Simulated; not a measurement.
System: MgO, space group F-43m (No. 216) (cell built by us, not taken from a database).

Input file:
```
crystal:
  lattice:
    - [0.0, 2.2822, 2.2822]
    - [2.2822, 0.0, 2.2822]
    - [2.2822, 2.2822, 0.0]
  atoms:
    - { symbol: Mg, position: [0.0, 0.0, 0.0] }
    - { symbol: O, position: [0.25, 0.25, 0.25] }
basis:
  ecutwfc: 420
kpoints:
  mp_grid: { grid: [6, 6, 6] }
hamiltonian:
  xc: hse06
scf:
  occupations: { method: fixed }
output:
  forces: true
  stress: true
  eigenvalues: true
  polarization: {}
elastic:
  mode: relaxed_ion
  stencil: two_point
```

Launched with:
```bash
dft run input.yaml --threads 4 --pin off --max-ram 12288MiB --backend cpu --events-out ev --progress --plain --runs-dir out
```

Method: proper piezoelectric stress tensor of an insulator from Berry phases at small strains, Voigt columns xx yy zz yz xz xy, Cartesian axes of the cell vectors; plane waves with PAW datasets, Γ-centred k mesh. Level: HSE06, no spin polarisation.

wave cutoff 420 eV; k mesh 6×6×6; occupations fixed; pressure −0.1 GPa; ions relaxed; strain amplitude 0.002.

Predict the piezoelectric tensor e in Voigt notation.

The largest components, equal in size at 0.753 C/m², are e14, e25 and e36. Three components exceed 1 % of the largest: e14 = 0.753, e25 = 0.753, e36 = 0.753 C/m².

|  | xx | yy | zz | yz | xz | xy |
| --- | --- | --- | --- | --- | --- | --- |
| x | 0.000 | 0.000 | 0.000 | 0.753 | 0.000 | 0.000 |
| y | 0.000 | 0.000 | 0.000 | 0.000 | 0.753 | 0.000 |
| z | 0.000 | 0.000 | 0.000 | 0.000 | 0.000 | 0.753 |

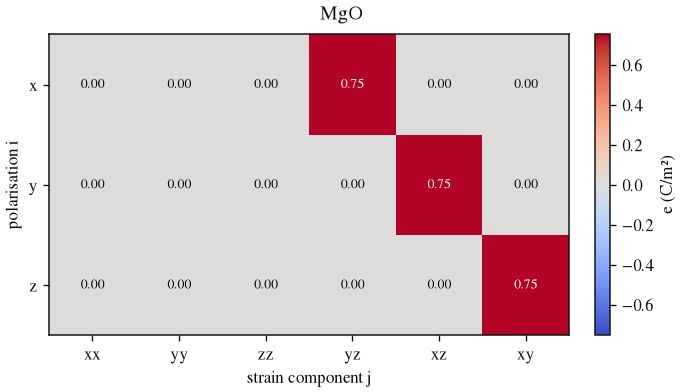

Note: coarse k mesh.

Cost: the HSE06 elastic-constant run behind this (2 atoms in its input) needed 2.4 min on 4 threads of Arm Neoverse V2, with a peak memory of 0.8 GiB. The host was shared, and the program was a development build.
